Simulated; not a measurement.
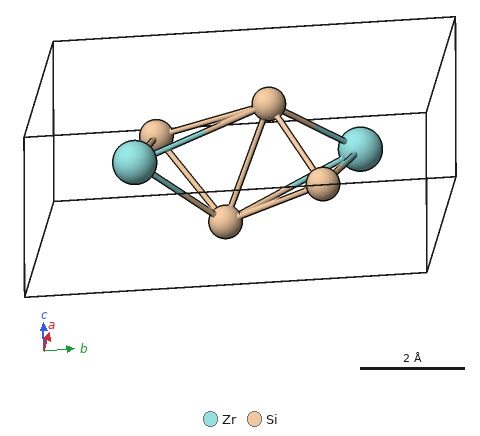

Starting frame of a dynamics run of a 6-atom cell of ZrSi₂. Style: ball-and-stick. Shown: the simulation cell, from a free direction. Bonds to atoms that aren't drawn are left out.

Theory: DFT, PAW plane waves, PBE.

The input:
```yaml
crystal:
  lattice:
    - [3.742339, -0.037667, 0.037571]
    - [1.945136, -7.580436, -0.008114]
    - [-0.037066, -0.013514, -3.617523]
  atoms:
    - { symbol: Zr, position: [0.097094, 0.829002, 0.739613] }
    - { symbol: Zr, position: [0.849888, 0.212517, 0.300979] }
    - { symbol: Si, position: [0.659265, 0.56048, 0.727097] }
    - { symbol: Si, position: [0.260827, 0.48108, 0.240653] }
    - { symbol: Si, position: [0.368495, 0.301981, 0.739017] }
    - { symbol: Si, position: [0.620774, 0.697096, 0.22836] }
kpoints:
  mp_grid: { grid: [4, 2, 4] }
magnetization:
  spin_polarized: false
scf:
  occupations: { method: gaussian, width: 0.1 }
hamiltonian:
  pseudopotentials: { kind: paw }
  xc: pbe
basis:
  ecutwfc: 420
md:
  timestep: 1.0
  n_steps: 30
  ensemble: nve
  temperature: 600.0
  initial_velocities: maxwell_boltzmann
  seed: 936311
```

Run as
```bash
dft run input.yaml --threads 2 --pin off --max-ram 2560MiB --backend cpu --events-out ev --progress --plain --runs-dir out
```

**Predict how the run goes.**

The mean temperature in the second half is 5003 K (standard deviation 515 K). The starting point lies high in potential energy, and that energy turns into motion. The potential energy still changes at the end, so equilibrium isn't shown. The potential energy in the second half lies on average 475 meV per atom below the first frame. The first frame is far from relaxed (forces up to 5.5 eV/Å), so much of the motion is the structure settling. In the second half of the run the atoms are, in the root-mean-square, this far from where they began (common drift taken out): Si 0.35 Å, Zr 0.13 Å. The run lasts only 30 fs, too short to tell vibration from diffusion. The total energy stays between −0.34 and 0 meV per atom of its start. A straight-line fit has a slope that amounts to −0.32 meV per atom over 30 fs (under 0.1 % of the mean kinetic energy), and the ripple about it is under 0.1 % of the kinetic energy's fluctuation. With a drift under 2 % and a ripple under 7 %, the integration is accurate.

Along the run (each row but the first and the last is the mean over the interval that it begins):

| time (fs) | potential energy (meV/atom) | T (K) |
| --- | --- | --- |
| 0.0 | 0.0 | 600 |
| 3.0 | -51.7 | 1080 |
| 6.0 | -122.2 | 1733 |
| 9.0 | -209.3 | 2541 |
| 12.0 | -299.1 | 3374 |
| 15.0 | -379.4 | 4119 |
| 18.0 | -443.5 | 4714 |
| 21.0 | -489.0 | 5137 |
| 24.0 | -516.4 | 5391 |
| 27.0 | -527.2 | 5492 |
| 30.0 | -527.3 | 5493 |

The paths of the atoms:

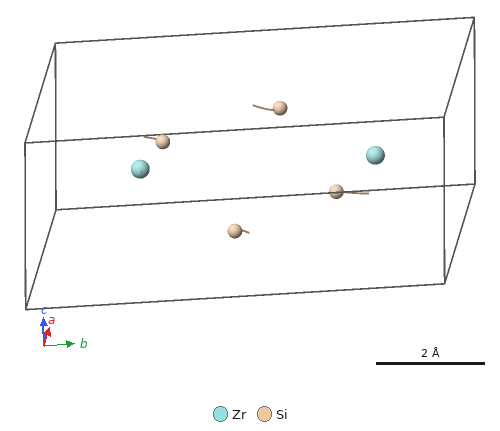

Limits of the set-up: the k-point mesh may be coarse for a cell with partly filled bands.

Time and hardware: the run behind this (6 atoms in its input) needed 61 s of wall time on 2 threads (processor not recorded). The program was a development build.
